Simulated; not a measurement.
System: Mo₃S.

Input

```
crystal:
  lattice:
    - [3.9132685004, 0.0, 0.0]
    - [0.0, 3.9132685004, 0.0]
    - [0.0, 0.0, 3.9132685004]
  atoms:
    - { symbol: Mo, position: [0.0, 0.5, 0.5] }
    - { symbol: Mo, position: [0.5, 0.0, 0.5] }
    - { symbol: Mo, position: [0.5, 0.5, 0.0] }
    - { symbol: S, position: [0.0, 0.0, 0.0] }
basis:
  ecutwfc: 420
kpoints:
  mp_grid: { grid: [12, 12, 12] }
hamiltonian:
  xc: pbe
scf:
  occupations: { method: gaussian, width: 0.1 }
output:
  forces: true
  stress: true
  eigenvalues: true
  write_density: true
  write_potential: true
  elf: true
  volumetric_format: npy
relax:
  adjacent_minimum: "off"
  f_tol: 0.01
  max_steps: 80
  cell: { stress_tol: 0.05 }
```

Launched as:

```sh
dft run input.yaml --threads 1 --pin off --max-ram 2560MiB --backend cpu --events-out ev --progress --plain --runs-dir out
```

Below, planes, directions and counts refer to the conventional cell (a = 3.92 Å, b = 3.92 Å, c = 3.92 Å, α = 90.00°, β = 90.00°, γ = 90.00°).

The fields are those of the relaxed geometry.

Space group Pm-3m; started from the Cu3Au (L1_2)_221 prototype, which need not be the ambient phase; computed without spin polarisation.

Level of theory: DFT PBE, scalar-relativistic, plane waves, PAW.

What can the converged valence pseudo-density and electron localisation function tell about the bonding?

Mo–Mo (2.77 Å): ρ is about 0.37 e/Å³ halfway; the ELF is about 0.30 at the midpoint.
Mo–S (2.77 Å): ρ is about 0.28 e/Å³ halfway; the ELF peaks at about 0.80 in the valence shell of S, 0.8 Å from its nucleus, and is about 0.20 at the midpoint.

Does the calculation make it a metal, or give it a gap?

It has no gap at the Fermi level in this calculation; for some compounds with open d or f shells that is a failure of the functional, or of the magnetic order tried, and not a property.

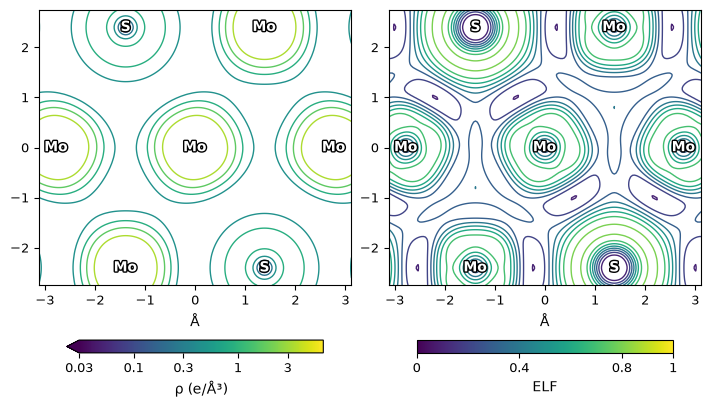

Computed valence pseudo-density and electron localisation function on the (111) plane of the conventional cell, in this order. 

Core electrons are frozen (PAW), and the valence fields are smoothed inside the atomic spheres.

Time and hardware: the PBE cell relaxation behind this (4 atoms in its input) took 28 s (wall time) on one thread of Arm Neoverse V2, with a peak memory of 0.4 GiB. The host was shared with other jobs. The program was a development build.
